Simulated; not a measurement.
# PbI₂: band-structure calculation (part 2 of 2)

Continued. System: PbI₂ (P-3m1, 3 atoms in the cell). Method: DFT, HSE06, plane waves, PAW, no spin polarisation; cutoff 420 eV, 6×6×4 k-mesh, fixed occupations. The structure was built on a prototype by a generator. The geometry comes from this level: r2scan-rvv10 (a point of a series of strains). It belongs to a series of runs on one base structure; here: epitaxial_xy strain -1.5%.

Geometry of the input (Å; fractional positions):
```
4.4956  0.0000  0.0000
-2.2478  3.8933  0.0000
0.0000  0.0000  7.1455
Pb 0.0000  0.0000  0.0000
I  0.3333  0.6667  0.2683
I  0.6667  0.3333  0.7317
```

Output, continued:
```
  k-point 0: bands = ["-41.7241", "-41.7240", "-41.7231", "-41.7231", "-41.7227", "-41.7227", "-41.7120", "-41.7120", "-41.7119", "-41.7119", "-13.1349", "-13.1349", "-13.1025", "-13.1000", "-13.1000", "-8.6800", "-7.8806", "-2.7875", "3.5622", "3.6014", "3.6014", "3.6792", "3.6792", "3.6893", "8.0045", "8.8398", "8.8398", "11.9868"]
  k-point 1: bands = ["-41.7241", "-41.7240", "-41.7231", "-41.7231", "-41.7227", "-41.7227", "-41.7120", "-41.7120", "-41.7119", "-41.7119", "-13.1349", "-13.1349", "-13.1024", "-13.1000", "-13.1000", "-8.6057", "-7.9898", "-2.6657", "2.7809", "3.5032", "3.5032", "3.7947", "3.7947", "4.4410", "7.8733", "8.7504", "8.7504", "12.0109"]
  k-point 2: bands = ["-41.7241", "-41.7241", "-41.7230", "-41.7230", "-41.7228", "-41.7228", "-41.7120", "-41.7120", "-41.7119", "-41.7119", "-13.1349", "-13.1349", "-13.1024", "-13.1000", "-13.1000", "-8.4932", "-8.1360", "-2.5385", "2.4025", "3.4543", "3.4543", "3.8611", "3.8611", "4.7927", "7.7380", "8.6648", "8.6648", "11.8178"]
  k-point 23: bands = ["-41.7239", "-41.7239", "-41.7231", "-41.7229", "-41.7229", "-41.7228", "-41.7118", "-41.7118", "-41.7117", "-41.7117", "-13.1542", "-13.1542", "-13.0983", "-13.0983", "-13.0875", "-7.7388", "-7.7388", "-3.2981", "1.3853", "1.3853", "1.6941", "3.6762", "3.6762", "4.4982", "8.5982", "8.5982", "9.5825", "12.6329"]
```

File rho_z.tsv:
```
# z_ang	rho[e/angstrom^3]
# format = dft-planar-average/11
# lattice	4.495620524	0.000000000	0.000000000
# lattice	-2.247810262	3.893321580	0.000000000
# lattice	0.000000000	0.000000000	7.145504507
# sites	3
# site	82	0.000000000	0.000000000	0.000000000
# site	53	-0.000000000	2.595547720	1.917420386
# site	53	2.247810262	1.297773860	5.228084121
0.000000	6.605935e-1
0.148865	6.235461e-1
0.297729	5.295679e-1
0.446594	4.160464e-1
0.595459	3.148831e-1
0.744323	2.458852e-1
0.893188	2.142359e-1
1.042053	2.146351e-1
1.190917	2.401375e-1
1.339782	3.203620e-1
1.488647	4.933103e-1
1.637511	7.162267e-1
1.786376	8.908879e-1
1.935241	9.417574e-1
2.084105	8.476109e-1
2.232970	6.449678e-1
2.381835	4.178632e-1
2.530700	2.551635e-1
2.679564	1.740082e-1
2.828429	1.268836e-1
2.977294	9.001419e-2
3.126158	6.362429e-2
3.275023	4.610961e-2
3.423888	3.643242e-2
3.572752	3.321023e-2
3.721617	3.643242e-2
3.870482	4.610961e-2
4.019346	6.362429e-2
4.168211	9.001419e-2
4.317076	1.268836e-1
4.465940	1.740082e-1
4.614805	2.551635e-1
4.763670	4.178632e-1
4.912534	6.449678e-1
5.061399	8.476109e-1
5.210264	9.417574e-1
5.359128	8.908879e-1
5.507993	7.162267e-1
5.656858	4.933103e-1
5.805722	3.203620e-1
5.954587	2.401375e-1
6.103452	2.146351e-1
6.252316	2.142359e-1
6.401181	2.458852e-1
6.550046	3.148831e-1
6.698910	4.160464e-1
6.847775	5.295679e-1
6.996640	6.235461e-1
```

File v_z.tsv:
```
# z_ang	v_es[eV]	v_tot[eV]
# format = dft-planar-average/11
# xc	hse06
# density_cutoff_ev	1680
# datasets	Pb=:simpson_from_first_knot:soft:fock:shift=0	I=:simpson_from_first_knot:soft:fock:shift=0
# lattice	4.495620524	0.000000000	0.000000000
# lattice	-2.247810262	3.893321580	0.000000000
# lattice	0.000000000	0.000000000	7.145504507
# sites	3
# site	82	0.000000000	0.000000000	0.000000000
# site	53	-0.000000000	2.595547720	1.917420386
# site	53	2.247810262	1.297773860	5.228084121
0.000000	7.538530e-2	-8.075452e0
0.148865	1.597494e-1	-7.950829e0
0.297729	4.579847e-1	-7.535097e0
0.446594	1.075015e0	-6.736630e0
0.595459	2.082579e0	-5.526695e0
0.744323	3.365956e0	-4.074238e0
0.893188	4.433719e0	-2.914506e0
1.042053	4.781075e0	-2.556168e0
1.190917	4.582934e0	-2.833081e0
1.339782	4.466343e0	-3.101282e0
1.488647	4.668651e0	-3.052249e0
1.637511	5.100159e0	-2.717924e0
1.786376	5.556493e0	-2.280566e0
1.935241	5.816101e0	-1.956277e0
2.084105	5.816369e0	-1.807293e0
2.232970	5.706669e0	-1.671496e0
2.381835	5.751785e0	-1.282851e0
2.530700	6.168323e0	-4.403604e-1
2.679564	7.023959e0	8.746370e-1
2.828429	8.164264e0	2.476690e0
2.977294	9.236014e0	4.006731e0
3.126158	9.957152e0	5.137409e0
3.275023	1.036497e1	5.882515e0
3.423888	1.058135e1	6.320728e0
3.572752	1.064854e1	6.462131e0
3.721617	1.058135e1	6.320728e0
3.870482	1.036497e1	5.882515e0
4.019346	9.957152e0	5.137409e0
4.168211	9.236014e0	4.006731e0
4.317076	8.164264e0	2.476690e0
4.465940	7.023959e0	8.746370e-1
4.614805	6.168323e0	-4.403604e-1
4.763670	5.751785e0	-1.282851e0
4.912534	5.706669e0	-1.671496e0
5.061399	5.816369e0	-1.807293e0
5.210264	5.816101e0	-1.956277e0
5.359128	5.556493e0	-2.280566e0
5.507993	5.100159e0	-2.717924e0
5.656858	4.668651e0	-3.052249e0
5.805722	4.466343e0	-3.101282e0
5.954587	4.582934e0	-2.833081e0
6.103452	4.781075e0	-2.556168e0
6.252316	4.433719e0	-2.914506e0
6.401181	3.365956e0	-4.074238e0
6.550046	2.082579e0	-5.526695e0
6.698910	1.075015e0	-6.736630e0
6.847775	4.579847e-1	-7.535097e0
6.996640	1.597494e-1	-7.950829e0
```

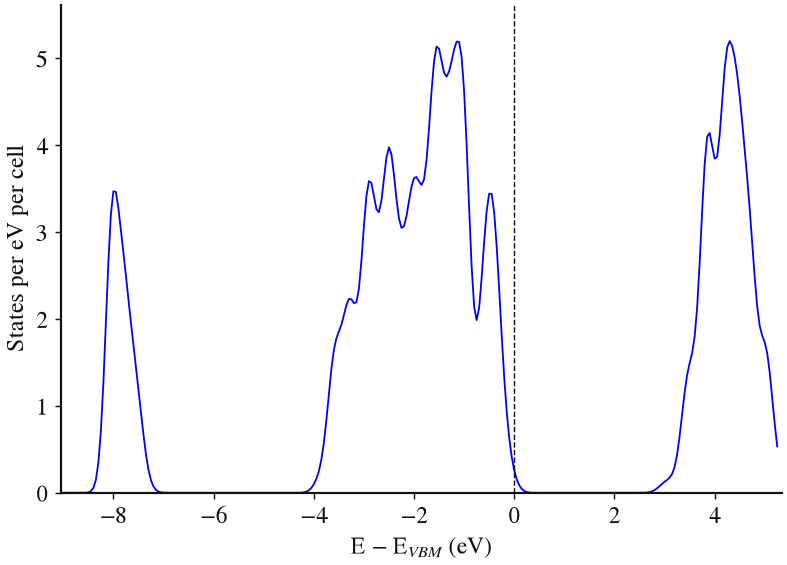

Figure 1. Density of states (the curve is built from the levels of the k mesh with Gaussians 0.3 eV wide, which also blur the band edges), with energies from the valence-band top. There is a gap of 2.95 eV on the k-point mesh. Small ripples come from the finite k-point mesh.

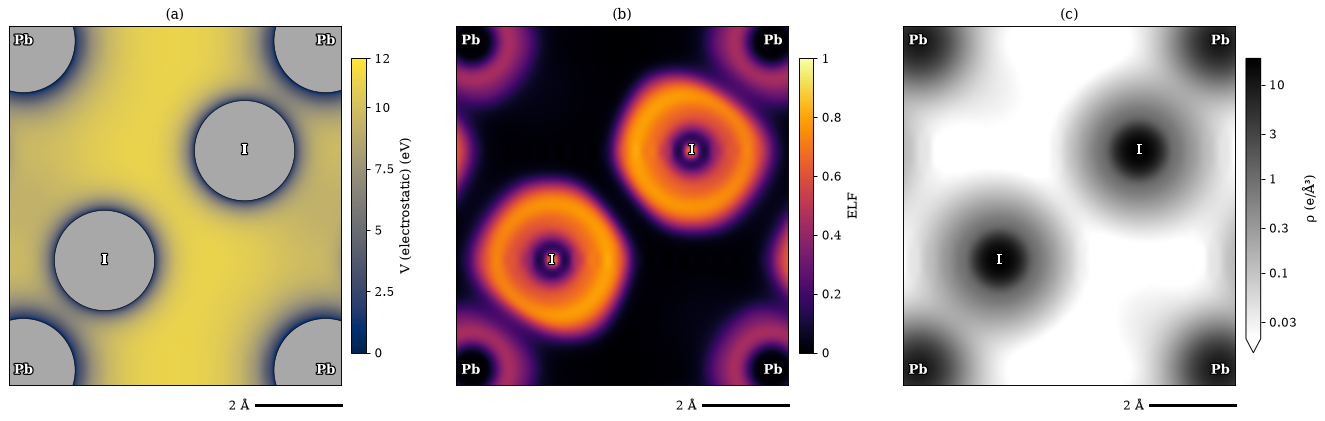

Figure 2. (a) electrostatic potential (local pseudopotential plus Hartree) felt by an electron; (b) ELF; (c) valence charge density (pseudo) on the (110) plane of the conventional cell. Grey discs, where drawn, cover atomic cores. Pb–I (3.23 Å): ρ is about 0.2 e/Å³ halfway; the ELF peaks at about 0.75 in the valence shell of I, 1.3 Å from its nucleus, and drops to about 0.20 between the two atoms. Away from the nuclei the density in this plane falls to 0.004 e/Å³ at its lowest. Outside the cores the potential energy rises away from the atoms and is highest about 3.1 Å from the nearest atoms; outside the discs it spans about 10 eV, and its zero is arbitrary. In a PAW calculation such maps are meaningful between the atoms, not at the nuclei.

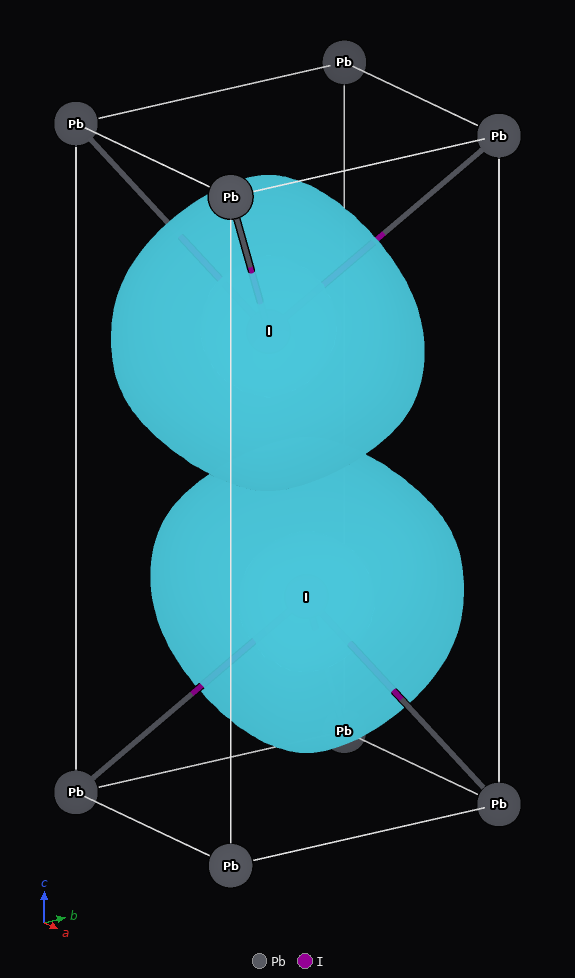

Figure 3. Isosurface of the electron localisation function at 0.55 (cyan), seen slightly off an axis. Only the valence region is drawn (cores and ρ < 0.01 e/Å³ removed). Sticks mark near contacts. The outline is the cell set on symmetry axes. Values along some short contacts: Pb–I (3.23 Å): the ELF peaks at about 0.75 in the valence shell of I, 1.3 Å from its nucleus, and drops to about 0.20 between the two atoms.

Results in brief:

```csv
quantity,value
outcome,converged
space group (tolerance 0.01 Å),P-3m1 (164)
electrons treated,48
free energy,−26947.2251 eV
Fermi energy,4.793 eV
gap on the k-point mesh,2.95 eV
pressure,1.02 GPa
largest force (length of the vector),0.073 eV/Å
hardware,"4 threads of Arm Neoverse V2, 24 GiB of memory available, shared host"
wall time,100 s (CPU time 6.3 min)
peak memory,3.7 GiB
```

Warnings of the run: the exchange loop's threshold is looser than advised for the stress; the SCF threshold is looser than advised for the printed stress. Spin–orbit coupling is left out, which matters for Pb.
